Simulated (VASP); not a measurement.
## Potential calculation, with input and output: NbN

The run: potential calculation of NbN (2 atoms in the cell). Method and program: Kohn-Sham DFT of a periodic cell, LDA, VASP PAW LDA potentials, recommended, no spin polarisation (VASP 6.6.1).

The structure was built on a prototype by a generator; it need not be a known phase.

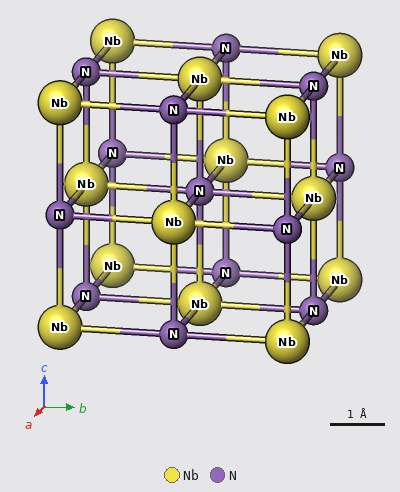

Fig. 1: The structure (ball-and-stick view of the cell 4 times as large as that of the calculation, set on its symmetry axes, seen slightly off an axis).

## Summary

| quantity | value |
| --- | --- |
| outcome | converged |
| space group (tolerance 0.01 Å) | Fm-3m (225) |
| electrons treated | 18 |
| free energy | −22.8402 eV |
| Fermi energy of the self-consistent step | 14.223 eV |
| gap on the k-point mesh | none (metallic) |
| pressure | 0.02 GPa |
| largest force (length of the vector) | under 0.001 eV/Å |
| hardware | 1 thread of Intel Xeon (Sapphire Rapids), 64 GiB of memory available, shared host |
| wall time | 16 s |
| peak memory | 0.15 GiB |

## INCAR
```
SYSTEM = NbN
  PREC = Accurate
  ENCUT = 520
  EDIFF = 1E-6
  ISMEAR = 1
  SIGMA = 0.1
  LREAL = .False.
  LASPH = .True.
  NELM = 100
  ALGO = Normal
  ISIF = 2
  LWAVE = .False.
  LCHARG = .True.
  GGA = CA
  LVHAR = .True.
```

## KPOINTS
```
regular mesh
0
Gamma
  16 16 16
  0 0 0
```

## POSCAR
```
NbN                                     
1.0
    0.0000000000      2.1777290859      2.1777290859
    2.1777290859     -0.0000000000      2.1777290859
    2.1777290859      2.1777290859     -0.0000000000
  Nb              N             
     1     1
Direct
     1.0000000000000000    0.0000000000000000    1.0000000000000000
     0.5000000000000000    0.5000000000000000    0.5000000000000000
```

Launched with:
```bash
cat potpaw_LDA.64/Nb_sv/POTCAR potpaw_LDA.64/N/POTCAR > POTCAR
mpirun -np 1 vasp_std > vasp.out
```

## OSZICAR
```
N       E                     dE             d eps       ncg     rms          rms(c)
DAV:   1     0.177252641471E+03    0.17725E+03   -0.10389E+04  3778   0.147E+03
DAV:   2    -0.149689517118E+02   -0.19222E+03   -0.18484E+03  4553   0.531E+02
DAV:   3    -0.256196846810E+02   -0.10651E+02   -0.10223E+02  5302   0.106E+02
DAV:   4    -0.262503509612E+02   -0.63067E+00   -0.62829E+00  5633   0.245E+01
DAV:   5    -0.262786902516E+02   -0.28339E-01   -0.28313E-01  5653   0.417E+00    0.130E+01
DAV:   6    -0.230366335745E+02    0.32421E+01   -0.15705E+01  6169   0.398E+01    0.471E+00
DAV:   7    -0.228670197448E+02    0.16961E+00   -0.79470E-01  5950   0.991E+00    0.285E+00
DAV:   8    -0.228433025127E+02    0.23717E-01   -0.16155E-01  5242   0.430E+00    0.784E-01
DAV:   9    -0.228404773139E+02    0.28252E-02   -0.27188E-02  5220   0.171E+00    0.439E-01
DAV:  10    -0.228403047706E+02    0.17254E-03   -0.19692E-03  5879   0.492E-01    0.137E-01
DAV:  11    -0.228402368313E+02    0.67939E-04   -0.43655E-04  5216   0.212E-01    0.334E-02
DAV:  12    -0.228402373497E+02   -0.51845E-06   -0.32971E-05  5009   0.603E-02    0.884E-03
DAV:  13    -0.228402367661E+02    0.58364E-06   -0.17771E-06  3597   0.162E-02
   1 F= -.22840237E+02 E0= -.22839939E+02  d E =-.893806E-03
```

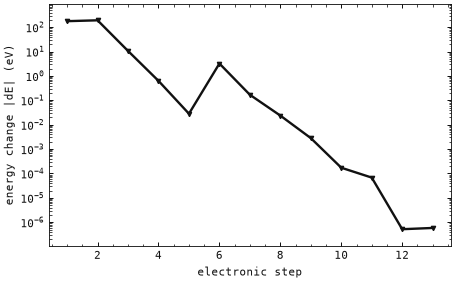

Fig. 2: Convergence of the self-consistent field: energy change |dE| against the electronic step. It takes 13 electronic steps. The density is held fixed in the first few steps, and dE rises again when its update begins.

## Parts of OUTCAR
```
SYSTEM = NbN
   PREC = Accurate
   ENCUT = 520
   EDIFF = 1E-6
   ISMEAR = 1
   LREAL = .False.
   LASPH = .True.
   NELM = 100
   ISIF = 2
   GGA = CA

 ion  position               nearest neighbor table
   1  0.000  0.000  0.000-   2 2.18   2 2.18   2 2.18   2 2.18   2 2.18   2 2.18
   2  0.500  0.500  0.500-   1 2.18   1 2.18   1 2.18   1 2.18   1 2.18   1 2.18

  LATTYP: Found a face centered cubic cell.
 ALAT       =     4.3554581718

  Lattice vectors:

 A1 = (   0.0000000000,   2.1777290859,   2.1777290859)
 A2 = (   2.1777290859,   0.0000000000,   2.1777290859)
 A3 = (   2.1777290859,   2.1777290859,   0.0000000000)

Analysis of symmetry for initial positions (statically):
=====================================================================
 Subroutine PRICEL returns:
 Original cell was already a primitive cell.

 Routine SETGRP: Setting up the symmetry group for a
 face centered cubic supercell.

 Subroutine GETGRP returns: Found 48 space group operations
 (whereof 48 operations were pure point group operations)
 out of a pool of 48 trial point group operations.

The static configuration has the point symmetry O_h .

Analysis of symmetry for dynamics (positions and initial velocities):
=====================================================================
 Subroutine PRICEL returns:
 Original cell was already a primitive cell.

 Routine SETGRP: Setting up the symmetry group for a
 face centered cubic supercell.

 Subroutine GETGRP returns: Found 48 space group operations
 (whereof 48 operations were pure point group operations)
 out of a pool of 48 trial point group operations.

The dynamic configuration has the point symmetry O_h .

 Subroutine INISYM returns: Found 48 space group operations
 (whereof 48 operations are pure point group operations),
 and found     1 'primitive' translations

----------------------------------------------------------------------------------------

                                     Primitive cell

  volume of cell :      20.6558

  direct lattice vectors                    reciprocal lattice vectors
     0.000000000  2.177729086  2.177729086    -0.229596970  0.229596970  0.229596970
     2.177729086  0.000000000  2.177729086     0.229596970 -0.229596970  0.229596970
     2.177729086  2.177729086  0.000000000     0.229596970  0.229596970 -0.229596970

  length of vectors
     3.079774008  3.079774008  3.079774008     0.397673618  0.397673618  0.397673618

  position of ions in fractional coordinates (direct lattice)
     0.000000000  0.000000000  0.000000000
     0.500000000  0.500000000  0.500000000

  ion indices of the primitive-cell ions
   primitive index   ion index
                 1           1
                 2           2

----------------------------------------------------------------------------------------

 KPOINTS: regular mesh

Automatic generation of k-mesh.
 Grid dimensions read from file:
 generate k-points for:   16   16   16

 Generating k-lattice:

  Cartesian coordinates                     Fractional coordinates (reciprocal lattice)
    -0.014349811  0.014349811  0.014349811     0.062500000  0.000000000  0.000000000
     0.014349811 -0.014349811  0.014349811     0.000000000  0.062500000  0.000000000
     0.014349811  0.014349811 -0.014349811     0.000000000  0.000000000  0.062500000

  Length of vectors
     0.024854601  0.024854601  0.024854601

  Shift w.r.t. Gamma in fractional coordinates (k-lattice)
     0.000000000  0.000000000  0.000000000

 Subroutine IBZKPT returns following result:
 ===========================================

 Found    145 irreducible k-points:

 Following reciprocal coordinates:
            Coordinates               Weight
  0.000000  0.000000  0.000000      1.000000
  0.062500  0.000000  0.000000      8.000000
  0.125000  0.000000  0.000000      8.000000
  0.187500  0.000000  0.000000      8.000000
  0.250000  0.000000  0.000000      8.000000
  0.312500  0.000000  0.000000      8.000000
  0.375000  0.000000  0.000000      8.000000
  0.437500  0.000000  0.000000      8.000000
  0.500000  0.000000  0.000000      4.000000
  0.062500  0.062500  0.000000      6.000000
  0.125000  0.062500  0.000000     24.000000
  0.187500  0.062500  0.000000     24.000000
  0.250000  0.062500  0.000000     24.000000
  0.312500  0.062500  0.000000     24.000000
  0.375000  0.062500  0.000000     24.000000
  0.437500  0.062500  0.000000     24.000000
  0.500000  0.062500  0.000000     24.000000
 -0.437500  0.062500  0.000000     24.000000
 -0.375000  0.062500  0.000000     24.000000
 -0.312500  0.062500  0.000000     24.000000
 -0.250000  0.062500  0.000000     24.000000
 -0.187500  0.062500  0.000000     24.000000
 -0.125000  0.062500  0.000000     24.000000
 -0.062500  0.062500  0.000000     12.000000
 [... further k-points ...]
   k-points           NKPTS =    145   k-points in BZ     NKDIM =    145   number of bands    NBANDS=     13
   number of dos      NEDOS =    301   number of ions     NIONS =      2
   total plane-waves  NPLWV =  13824
   dimension x,y,z NGX =    24 NGY =   24 NGZ =   24
   dimension x,y,z NGXF=    48 NGYF=   48 NGZF=   48
   ions per type =               1   1
   NGX,Y,Z   is equivalent  to a cutoff of  12.96, 12.96, 12.96 a.u.
   NGXF,Y,Z  is equivalent  to a cutoff of  25.91, 25.91, 25.91 a.u.
 SYSTEM =  NbN
   PREC   = accura    normal or accurate (medium, high low for compatibility)
   ISTART =      0    job   : 0-new  1-cont  2-samecut
   ICHARG =      2    charge: 1-file 2-atom 10-const
   ISPIN  =      1    spin polarized calculation?
   LNONCOLLINEAR =      F non collinear calculations
   LSORBIT =      F    spin-orbit coupling
   LASPH  =      T    aspherical Exc in radial PAW
   ENCUT  =  520.0 eV  38.22 Ry    6.18 a.u.   5.73  5.73  5.73*2*pi/ulx,y,z
   NELM   =    100;   NELMIN=  2; NELMDL= -5     # of ELM steps
   EDIFF  = 0.1E-05   stopping-criterion for ELM
   LREAL  =      F    real-space projection
   EDIFFG = 0.1E-04   stopping-criterion for IOM
   NSW    =      0    number of steps for IOM
   IBRION =     -1    ionic relax: 0-MD 1-quasi-New 2-CG
   NFREE  =      0    steps in history (QN), initial steepest desc. (CG)
   ISIF   =      2    stress and relaxation
   ISYM   =      2    0-nonsym 1-usesym 2-fastsym
   POTIM  = 0.5000    time-step for ionic-motion
   TEBEG  =    0.0;   TEEND  =   0.0 temperature during run
   PSTRESS=    0.0 pullay stress
   NELECT =      18.0000    total number of electrons
   NUPDOWN=      -1.0000    fix difference up-down
   EMIN   =  10.00;   EMAX   =-10.00  energy-range for DOS
   EFERMI =   0.00;   METHOD = LEGACY
   ISMEAR =     1;   SIGMA  =   0.10  broadening in eV -4-tet -1-fermi 0-gaus
   EFERMI_NEDOS =   21; number of points for ismear=-14 and -15
   IALGO  =     38    algorithm
   IMIX   =      4    mixing-type and parameters
     AMIX     =   0.40;   BMIX     =  1.00
     AMIX_MAG =   1.60;   BMIX_MAG =  1.00
  volume/ion in A,a.u.               =      10.33        69.70
  Fermi-wavevector in a.u.,A,eV,Ry     =   1.563694  2.954954 33.268142  2.445139
  Thomas-Fermi vector in A             =   2.666428
   LORBIT       =      0    0 simple, 1 ext, 2 COOP (PROOUT), +10 PAW based schemes
   GGA     = CA    functional components
   LHFCALC =     F    Hartree Fock is set to
   AEXX    =    0.0000 exact exchange contribution
   IVDW    =     0    specifies the selected vdW correction
   LEPSILON=     F    determine dielectric tensor
   LRPA    =     F    only Hartree local field effects (RPA)
 non-spin polarized calculation
 Methfessel and Paxton  Order N= 1 SIGMA  =   0.10
  energy-cutoff  :      520.00
  volume of cell :       20.66
 maximum number of plane-waves:       568
   NGX = 11   NGY = 11   NGZ = 11

 number of electron      18.0000001 magnetization

 Free energy of the ion-electron system (eV)
  ---------------------------------------------------
  ext. energy  EPLUGINS =         0.00000000
  ---------------------------------------------------
  free energy    TOTEN  =       -22.84023677 eV

  energy without entropy =      -22.83934296  energy(sigma->0) =      -22.83993883

 E-fermi :  14.2231     XC(G=0): -13.7808     alpha+bet :-20.9188

 val. band max:       14.2179622676   @ k =  -0.2500   0.3750   0.1250
 cond. band min:      14.2437671855   @ k =  -0.3125   0.0625   0.0000
 fundamental gap:      0.0258049179
 Fermi energy:        14.2231004583

 k-point     1 :       0.0000    0.0000    0.0000
  band No.  band energies     occupation
      1     -41.8455      2.00000
      2     -17.6328      2.00000
      3     -17.6328      2.00000
      4     -17.6328      2.00000
      5      -3.3495      2.00000
      6      10.8162      2.00000
      7      10.8162      2.00000
      8      10.8162      2.00000
      9      12.1158      2.00000
     10      12.1158      2.00000
     11      12.1158      2.00000
     12      14.0322      2.02119
     13      14.0322      2.02119

 k-point     2 :       0.0625    0.0000    0.0000
  band No.  band energies     occupation
      1     -41.8396      2.00000
      2     -17.6822      2.00000
      3     -17.6368      2.00000
      4     -17.6368      2.00000
      5      -3.2568      2.00000
      6      10.3267      2.00000
      7      10.4304      2.00000
      8      10.4304      2.00000
      9      12.2722      2.00000
     10      12.2722      2.00000
     11      12.3929      2.00000
     12      14.4590     -0.00424
     13      14.4590     -0.00424

 k-point     3 :       0.1250    0.0000    0.0000
  band No.  band energies     occupation
      1     -41.8228      2.00000
      2     -17.8205      2.00000
      3     -17.6480      2.00000
      4     -17.6480      2.00000
      5      -2.9912      2.00000
      6       9.3763      2.00000
      7       9.6820      2.00000
      8       9.6820      2.00000
      9      12.6125      2.00000
     10      12.6125      2.00000
     11      12.8063      2.00000
     12      15.4476     -0.00000
     13      15.4476     -0.00000

 k-point     4 :       0.1875    0.0000    0.0000
  band No.  band energies     occupation
      1     -41.7974      2.00000
      2     -18.0216      2.00000
      3     -17.6646      2.00000
      4     -17.6646      2.00000
      5      -2.5869      2.00000
      6       8.3212      2.00000
      7       8.9140      2.00000
      8       8.9140      2.00000
      9      13.0962      2.00000
     10      13.0962      2.00000
     11      13.2167      2.00000
     12      16.6567      0.00000
     13      16.6567      0.00000

 k-point     5 :       0.2500    0.0000    0.0000
  band No.  band energies     occupation
      1     -41.7674      2.00000
      2     -18.2505      2.00000
      3     -17.6842      2.00000
      4     -17.6842      2.00000
      5      -2.0933      2.00000
      6       7.2883      2.00000
      7       8.2342      2.00000
      8       8.2342      2.00000
      9      13.6986      2.00000
     10      13.7074      2.00000
     11      13.7074      2.00000
     12      17.9230      0.00000
     13      17.9231      0.00000

 [... the levels of 18 k-points are left out ...]

 k-point    24 :      -0.0625    0.0625    0.0000
  band No.  band energies     occupation
      1     -41.8300      2.00000
      2     -17.7503      2.00000
      3     -17.6625      2.00000
      4     -17.6345      2.00000
      5      -3.1089      2.00000
      6       9.6655      2.00000
      7       9.8383      2.00000
      8      10.2261      2.00000
      9      12.2763      2.00000
     10      12.5833      2.00000
     11      12.8175      2.00000
     12      14.5625     -0.00002
     13      15.3830     -0.00000

 [... further k-points ...]

------------------------ aborting loop because EDIFF is reached ----------------------------------------

  FORCE on cell =-STRESS in cart. coord.  units (eV):
  Direction    XX          YY          ZZ          XY          YZ          ZX
  --------------------------------------------------------------------------------------
  -------------------------------------------------------------------------------------
  Total        0.0020048      0.0020048      0.0020048      0.0000000      0.0000000      0.0000000
  in kB        0.1555052      0.1555052      0.1555052      0.0000000      0.0000000      0.0000000
  external PRESSURE =       0.1555052 kB  Pullay stress =       0.0000000 kB

 VOLUME and BASIS-vectors are now :
 -----------------------------------------------------------------------------
  energy-cutoff  :      520.00
  volume of cell :       20.66
      direct lattice vectors                 reciprocal lattice vectors
     0.000000000  2.177729086  2.177729086    -0.229596970  0.229596970  0.229596970
     2.177729086  0.000000000  2.177729086     0.229596970 -0.229596970  0.229596970
     2.177729086  2.177729086  0.000000000     0.229596970  0.229596970 -0.229596970

 POSITION                                       TOTAL-FORCE (eV/Angst)
 -----------------------------------------------------------------------------------
      0.00000      0.00000      0.00000         0.000000     -0.000000     -0.000000
      2.17773      2.17773      2.17773        -0.000000      0.000000      0.000000
 -----------------------------------------------------------------------------------
    total drift:                                0.000000     -0.000000     -0.000000

  FREE ENERGIE OF THE ION-ELECTRON SYSTEM (eV)
  ---------------------------------------------------
  free  energy   TOTEN  =       -22.8402367661 eV

  energy  without entropy=      -22.8393429601  energy(sigma->0) =      -22.83993883
```

## CONTCAR
```
NbN
   1.00000000000000
     0.0000000000000000    2.1777290858999998    2.1777290858999998
     2.1777290858999998    0.0000000000000000    2.1777290858999998
     2.1777290858999998    2.1777290858999998    0.0000000000000000
  Nb              N
     1     1
Direct
     0.0000000000000000    0.0000000000000000    0.0000000000000000
     0.5000000000000000    0.5000000000000000    0.5000000000000000

  0.00000000E+00  0.00000000E+00  0.00000000E+00
  0.00000000E+00  0.00000000E+00  0.00000000E+00
```
